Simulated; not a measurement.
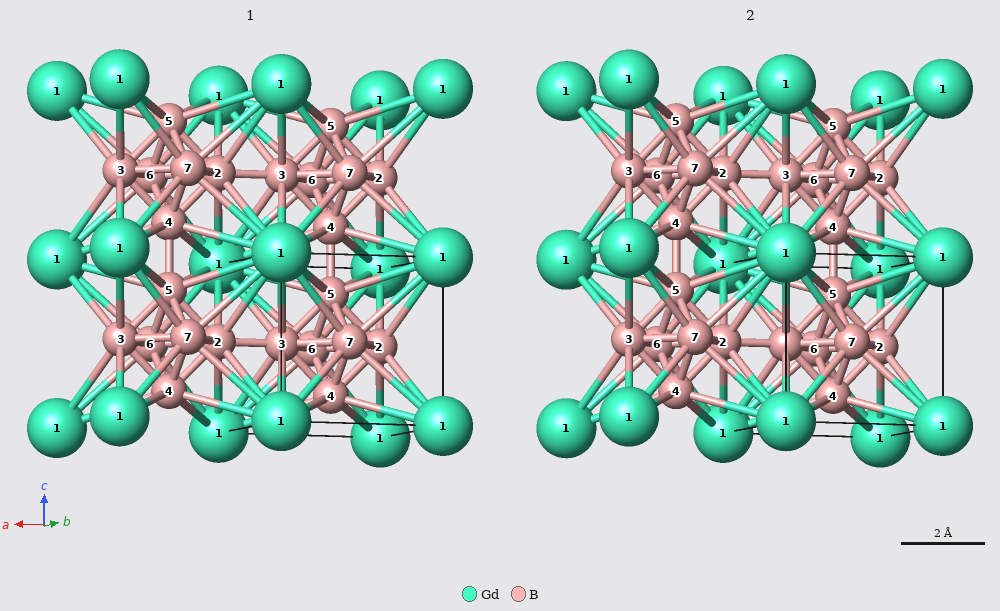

Two geometries of a crystal of GdB6 (built on the CaB6 type): one is the relaxed structure, the other was perturbed away from it. A ball-and-stick model of the cell of the calculation, repeated 2 × 1 × 2 with one cell outlined, seen from a free direction.

All numbers below come from an electronic-structure code, DFT PBE, scalar-relativistic, plane waves, PAW. Settings: plane-wave cutoff 420 eV; k-point mesh 8 × 8 × 8; occupations gaussian; smearing width 0.05 eV; collinear spin.

Question: Which is the distorted one, and what does the distortion cost?

Answer: Structure 1 is the perturbed one. The cell is strained by +3.0 % along a and none across it (volume +3.0 %), the atoms keeping their fractional coordinates. No relaxation follows. The energy rises by 12.4 meV per atom. Pressure: 0.0 GPa before, −4.7 GPa after. The principal stresses (compression positive) are −12.9 GPa along a and −0.6 GPa across it. The largest forces, 0.17 eV/Å, act on B2 and B3; on B2 it points along +a. The absolute magnetisation stays at 6.85 μB per cell. Near-neighbour distances before and after: B–B 1.638 → 1.638 to 1.688 Å, B–Gd 3.022 → 3.028 to 3.064 Å, B–B 1.750 → 1.750 to 1.776 Å. The space group (tolerance 0.01 Å) goes from Pm-3m (No. 221) to P4/mmm (No. 123).

Wall time of the runs with 7 atoms in the input: PBE single point, 4.9 s; PBE cell relaxation, 9.5 s. They ran on 4 threads of Intel Xeon 6975P-C (Granite Rapids). Launch command: `dft run input.yaml --threads 4 --pin off --max-ram 8192MiB --backend cpu --events-out ev --progress --plain --runs-dir out`. Each time covers all that its run computed. The hosts were shared, so the times are rough. The program was a development build.
